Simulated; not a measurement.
**Two runs on Zn2SeS**

System: Zn2SeS (P-4m2, 4 atoms in the cell).
Method of run A: DFT HSE06, scalar-relativistic, plane waves, PAW, no spin polarisation.

The structure was made by a generator, so it may or may not be a known phase. Text and figures count atoms from 1; the logs count them from 0 in places.

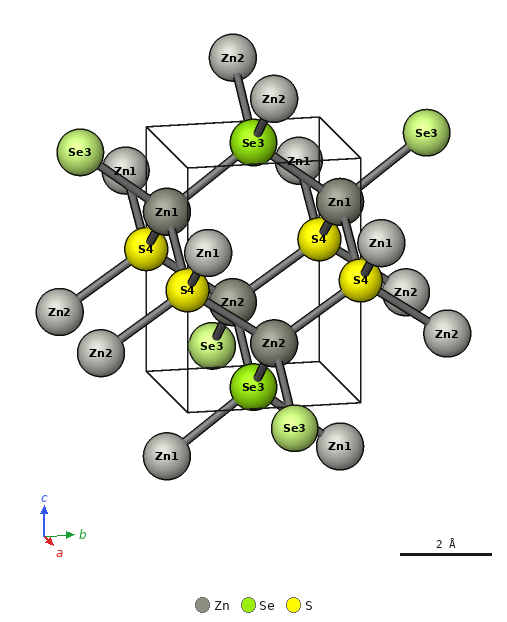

The input geometry (ball-and-stick view of the cell of the calculation, seen slightly off an axis; neighbours outside the cell are drawn fainter; atoms are numbered from 1 in the order of the input). An atom can appear more than once, as a periodic image.

## Input, run A
```yaml
crystal:
  lattice:
    - [3.9511445162, 0.0, 0.0]
    - [0.0, 3.9511445162, 0.0]
    - [0.0, 0.0, 5.5880721482]
  atoms:
    - { symbol: Zn, position: [0.5, 0.0, 0.7369962019] }
    - { symbol: Zn, position: [0.0, 0.5, 0.2630037981] }
    - { symbol: Se, position: [0.5, 0.5, 0.0] }
    - { symbol: S, position: [0.0, 0.0, 0.5] }
basis:
  ecutwfc: 420
kpoints:
  mp_grid: { grid: [6, 6, 4] }
  band_path:
    path:
      - [[0.0, 0.0, 0.0], [0.0, 0.5, 0.0], [0.5, 0.5, 0.0], [0.0, 0.0, 0.0], [0.0, 0.0, 0.5], [0.0, 0.5, 0.5], [0.5, 0.5, 0.5], [0.0, 0.0, 0.5]]
      - [[0.0, 0.5, 0.0], [0.0, 0.5, 0.5]]
      - [[0.5, 0.5, 0.0], [0.5, 0.5, 0.5]]
    npoints: 4
hamiltonian:
  xc: hse06
scf:
  occupations: { method: gaussian, width: 0.02 }
output:
  forces: true
  stress: true
  eigenvalues: true
  populations: true
  dos: { projected: true, de: 0.02 }
  bader: false
  write_density: true
  write_potential: true
  elf: true
  volumetric_format: npy
```

Command:
```bash
dft run input.yaml --threads 1 --pin off --max-ram 2560MiB --backend cpu --events-out ev --progress --plain --runs-dir out
```

Hardware: 1 thread of Intel Xeon (Sapphire Rapids), 32 GiB of memory available, shared host.

## Output, shortened to warnings, some set-up lines, iterations and results (run A)
```
Warning: output.stress: scf.convergence.dr2_threshold = 1e-7 eV (the SCF's general default) is looser than the 4e-10 eV advised for a printed stress (1e-10 eV for each atom of the cell: 4). What an SCF threshold leaves in a stress goes as its square root, and in the free energy as the threshold itself, and one threshold admits the most on a small cell: of the crystals measured, under no hybrid …
Warning: output.stress: scf.exx.energy_threshold = 1e-6 eV is looser than the 4e-8 eV advised for a stress under a hybrid functional (1e-8 eV for each atom of the cell: 4). Every SCF of the exchange loop can meet its threshold on dr2 while the loop round them stops early: no threshold on dr2 bounds what that leaves in the stress. Set scf.exx.energy_threshold to 4e-8 eV or tighter. The threshold …
Basis set: ecut = 420 eV, 1715 PW (Γ), exchange–correlation on 54×54×80 points (8 copies of the dense FFT grid, shifted against one another)
Symmetry: 8 space group operations
k-points: 30 of 144 (time reversal used)
Initial density: superposition of atomic densities (neutral atoms: chi_scale 0, normalization atom), corrected by the library's trained network
[...]
SCF iter   1: F=—  HF=-13012.230444 eV  |F-HF|=—  |Δ(HF+E_count)|=         —  Δρ=1.71e-3  dr2=2.86e-3  ethr=1.77e-3  ⟨swp⟩=13.2  Hψ=4037  notcnv=1
SCF iter   2: F=—  HF=-13012.230026 eV  |F-HF|=—  |Δ(HF+E_count)|=   4.18e-4  Δρ=1.37e-3  dr2=1.13e-3  ethr=6.23e-6  ⟨swp⟩=5.6  Hψ=3097  notcnv=0  defer=19
SCF iter   3: F=-13012.229617 eV  HF=-13012.229565 eV  |F-HF|=5.19e-5  |Δ(HF+E_count)|=   4.61e-4  Δρ=1.74e-4  dr2=1.61e-5  ethr=3.51e-8  ⟨swp⟩=3.6  Hψ=4096  notcnv=0  defer=4
SCF 1 stopped early in 3 iterations: F = -13012.229617 eV  dr2 = 1.61e-5
SCF iter   1: F=—  HF=-13014.589572 eV  |F-HF|=—  |Δ(HF+E_count)|=         —  Δρ=2.06e-2  dr2=1.89e-1  ethr=3.51e-7  ⟨swp⟩=9.6  Hψ=4908  notcnv=0
[... 8 lines ...]
SCF iter   3: F=—  HF=-13014.541596 eV  |F-HF|=—  |Δ(HF+E_count)|=   2.20e-6  Δρ=2.08e-5  dr2=2.44e-7  ethr=6.99e-10  ⟨swp⟩=4.3  Hψ=2757  notcnv=0  defer=1
SCF iter   4: F=—  HF=-13014.541596 eV  |F-HF|=—  |Δ(HF+E_count)|=   6.48e-8  Δρ=4.00e-6  dr2=2.55e-8  ethr=4.81e-10  ⟨swp⟩=3.0  Hψ=1733  notcnv=0
SCF iter   5: F=—  HF=-13014.541596 eV  |F-HF|=—  |Δ(HF+E_count)|=   2.95e-8  Δρ=2.15e-6  dr2=3.34e-9  ethr=4.54e-11  ⟨swp⟩=4.5  Hψ=2378  notcnv=0  defer=6
SCF iter   6: F=-13014.541596 eV  HF=-13014.541596 eV  |F-HF|=4.55e-11  |Δ(HF+E_count)|=  8.49e-10  Δρ=5.14e-7  dr2=5.22e-10  ethr=5.94e-12  ⟨swp⟩=3.1  Hψ=1922  notcnv=0  …
SCF 3 converged in 6 iterations: F = -13014.541596 eV  dr2 = 5.22e-10
  Residual-converged pass: ⟨swp⟩=3.0  Hψ=1916  notcnv=0  max |occ|·‖R‖ = 6.2e-7 eV (tolerance 6.3e-7 eV)  dr2=5.20e-10  dr2_onsite=1.60e-11  max |Δocc| = 0.0e0
hybrid outer 2: dexx = +2.407e-6 eV, tail = 6.19e-8 eV, Δε = 5.86e-3 eV (about 1.80e-4 eV left of the loop's levels), ΔF = 2.99e-4 eV/Å (tail 1.28e-4)
NSCF: frozen V_eff on 39 k-points
hybrid SCF converged: 2 outer / 12 inner (+3 warm-up), last move |dexx| = 2.41e-6 eV, tail = 6.19e-8 eV
Stability not checked: this state was not tested for a lower state beside it, because the functional holds exact exchange (a hybrid, or Hartree-Fock), whose exchange loop this test does not read (fock_operator; see scf.lower_state_search)
Free energy (F): -13014.541596 eV
Frozen-core exchange: fock
Harris-Foulkes:  -13014.541596 eV  (|F-HF|=4.55e-11)
Internal energy: -13014.541596 eV  (E = F + TS)
E sigma→0 (E₀):  -13014.541596 eV
Fermi energy:    6.653704 eV
--- Per-component energies (eV) ---
  E_band       = -495.996829
  E_kinetic    = 485.339860
  E_local      = -6673.246127  (includes V_loc(G=0)·N_el)
  E_nonlocal   = 670.096498
  E_hartree    = 3010.917632
  E_xc         = -378.340905
  E_vxc        = -230.961855  (∫ρ·V_xc dr)
  E_exx        = -163.249036  (= α·E_x^exact, valence–valence)
  E_paw        = -6109.579743  (= ΣΔE_a)
  E_vpaw       = -442.561249  (= ΣTr[D̂ρ^β])
  E_aug_tail   = -0.001320  (compensation charges beyond the density's cutoff)
  E_ewald      = -3856.595462
  E_core_change = 0.117005  (= ΣΔE_core)
  E_smearing   = -0.000000  (= −TS)
  E_closure    = 0.000003  (closes the sum)
  Σ components = -13014.541596   (vs F -13014.541596, Δ=0.00e0)
--- Forces (eV/Å), atoms counted from 1 ---
  atom   1  Zn    -0.00000000     0.00000000     0.03005446
  atom   2  Zn    -0.00000000     0.00000000    -0.03005446
  atom   3  Se     0.00000000     0.00000000     0.00000000
  atom   4  S      0.00000000     0.00000000     0.00000000
  max |Σ_I F_I| component: 2.08e-17 eV/Å
--- Stress (GPa, compression-positive) ---
       -0.890722       0.000000      -0.000000
        0.000000      -0.890722       0.000000
       -0.000000       0.000000      -0.932044
  P = ⅓ Tr σ = -0.9045 GPa (-9.045 kbar)
--- Löwdin populations: 4 sites ---
  site symbol       q [e]
     0     Zn     10.7066
     1     Zn     10.7066
     2     Se     17.1031
     3      S      7.1235
  spilling = 0.007830 (of n_electrons = 46.000000)
```

The input of run B differs as follows (lines with − go, lines with + come):
```diff
-  mp_grid: { grid: [6, 6, 4] }
+  mp_grid: { grid: [8, 8, 6] }
-    npoints: 4
+    npoints: 14
-  xc: hse06
+  xc: pbe
+  n_extra_bands: 10
-  dos: { projected: true, de: 0.02 }
-  bader: false
+  dos: { projected: true, de: 0.02, nscf_kmesh: { grid: [12, 12, 9] } }
+  bader: true
```

Predict how the results change.

The total energies belong to different methods, so their difference says nothing on which is more stable or more accurate. The gap on the mesh goes from 2.62 to 1.48 eV. The pressure goes from −0.90 to 0.00 GPa. The largest force goes from 0.030 to 0.000 eV/Å. The functional changes from HSE06 to PBE. The SCF takes 8 iterations against 15. The irreducible k-points go from 30 to 60. On the same kind of shared host run B took about 0.078 times as long.

## Output, shortened to warnings, some set-up lines, iterations and results (run B)
```
Basis set: ecut = 420 eV, 1715 PW (Γ), exchange–correlation on 54×54×80 points (8 copies of the dense FFT grid, shifted against one another)
Symmetry: 8 space group operations
k-points: 60 of 384 (time reversal used)
Initial density: superposition of atomic densities (neutral atoms: chi_scale 0, normalization atom), corrected by the library's trained network
[...]
SCF iter   1: F=—  HF=-13012.230335 eV  |F-HF|=—  |Δ(HF+E_count)|=         —  Δρ=6.67e-4  dr2=5.20e-4  ethr=1.77e-3  ⟨swp⟩=6.3  Hψ=9630  notcnv=0  defer=5
SCF iter   2: F=—  HF=-13012.230326 eV  |F-HF|=—  |Δ(HF+E_count)|=   9.07e-6  Δρ=5.30e-4  dr2=3.39e-4  ethr=1.13e-6  ⟨swp⟩=2.0  Hψ=3860  notcnv=0  defer=136
SCF iter   3: F=—  HF=-13012.230326 eV  |F-HF|=—  |Δ(HF+E_count)|=   6.87e-7  Δρ=1.64e-4  dr2=1.94e-5  ethr=7.37e-7  ⟨swp⟩=2.0  Hψ=3147  notcnv=0  defer=136
SCF iter   4: F=—  HF=-13012.230466 eV  |F-HF|=—  |Δ(HF+E_count)|=   1.40e-4  Δρ=1.01e-4  dr2=1.13e-5  ethr=4.21e-8  ⟨swp⟩=2.0  Hψ=3147  notcnv=0  defer=136
SCF iter   5: F=—  HF=-13012.230467 eV  |F-HF|=—  |Δ(HF+E_count)|=   1.12e-6  Δρ=6.56e-5  dr2=3.09e-6  ethr=2.45e-8  ⟨swp⟩=2.0  Hψ=3147  notcnv=0  defer=136
SCF iter   6: F=—  HF=-13012.230468 eV  |F-HF|=—  |Δ(HF+E_count)|=   2.70e-7  Δρ=2.04e-5  dr2=6.64e-7  ethr=6.72e-9  ⟨swp⟩=2.0  Hψ=3147  notcnv=0  defer=136
SCF iter   7: F=—  HF=-13012.230468 eV  |F-HF|=—  |Δ(HF+E_count)|=   3.32e-7  Δρ=9.99e-6  dr2=1.35e-7  ethr=1.44e-9  ⟨swp⟩=2.0  Hψ=3145  notcnv=0  defer=136
SCF iter   8: F=-13012.230468 eV  HF=-13012.230468 eV  |F-HF|=2.44e-9  |Δ(HF+E_count)|=   6.39e-8  Δρ=1.74e-6  dr2=3.75e-9  ethr=2.17e-10  ⟨swp⟩=12.0  Hψ=13862  notcnv=0
SCF 1 converged in 8 iterations: F = -13012.230468 eV  dr2 = 3.75e-9
NSCF: frozen V_eff on 129 k-points
NSCF: frozen V_eff on 140 k-points
SCF converged after 8 iterations
Free energy (F): -13012.230468 eV
Harris-Foulkes:  -13012.230468 eV  (|F-HF|=2.44e-9)
Internal energy: -13012.230468 eV  (E = F + TS)
E sigma→0 (E₀):  -13012.230468 eV
Fermi energy:    6.753464 eV
--- Per-component energies (eV) ---
  E_band       = -390.335140
  E_kinetic    = 487.067011
  E_local      = -6652.729977  (includes V_loc(G=0)·N_el)
  E_nonlocal   = 661.552560
  E_hartree    = 2992.067407
  E_xc         = -475.113696
  E_vxc        = -288.785777  (∫ρ·V_xc dr)
  E_paw        = -6168.477000  (= ΣΔE_a)
  E_vpaw       = -581.571614  (= ΣTr[D̂ρ^β])
  E_aug_tail   = -0.001310  (compensation charges beyond the density's cutoff)
  E_ewald      = -3856.595462
  E_smearing   = -0.000000  (= −TS)
  E_closure    = -0.000000  (closes the sum)
  Σ components = -13012.230468   (vs F -13012.230468, Δ=0.00e0)
--- Forces (eV/Å), atoms counted from 1 ---
  atom   1  Zn    -0.00000000     0.00000000     0.00010611
  atom   2  Zn    -0.00000000     0.00000000    -0.00010611
  atom   3  Se     0.00000000     0.00000000     0.00000000
  atom   4  S      0.00000000     0.00000000     0.00000000
  max |Σ_I F_I| component: 3.82e-17 eV/Å
--- Stress (GPa, compression-positive) ---
       -0.002785       0.000000      -0.000000
        0.000000      -0.002785       0.000000
       -0.000000       0.000000      -0.002098
  P = ⅓ Tr σ = -0.0026 GPa (-0.026 kbar)
--- Löwdin populations: 4 sites ---
  site symbol       q [e]
     0     Zn     10.7506
     1     Zn     10.7506
     2     Se     17.0433
     3      S      7.0675
  spilling = 0.008434 (of n_electrons = 46.000000)
--- Bader charges: 4 sites ---
  site symbol  charge [e]  shift [e]
     0     Zn      0.8175     0.0010
     1     Zn      0.8175     0.0010
     2     Se     -0.7507     0.0000
     3      S     -0.8844     0.0020
  estimated error of the sums over rays = 3.9e-4 e
```

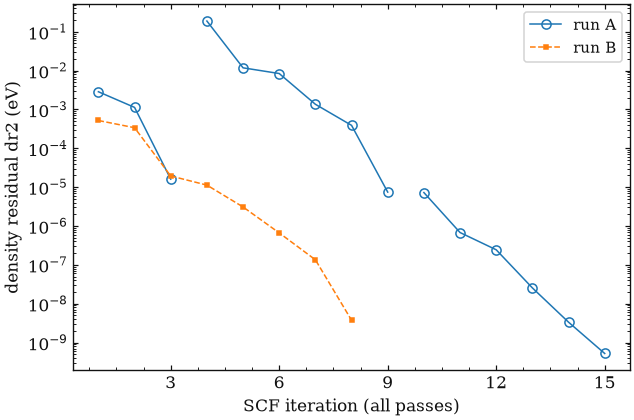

Convergence of the two runs: density residual dr2 against the SCF iteration. A break in a curve parts two SCF passes. Run A takes 15 iterations in all, and run B takes 8.

## The two runs side by side

```csv
quantity,run A,run B
outcome,converged,converged
free energy per atom (eV),−3253.6354,−3253.0576
gap on the mesh (eV),2.62,1.48
pressure (GPa),−0.90,0.00
largest force (eV/Å),0.030,0.000
SCF iterations,15,8
irreducible k-points,30,60
plane waves at Γ,1715,1715
wall time (shared host),17 min,80 s
```

For run A: Warnings: the exchange loop's threshold is looser than advised for the stress; the SCF threshold is looser than advised for the printed stress.
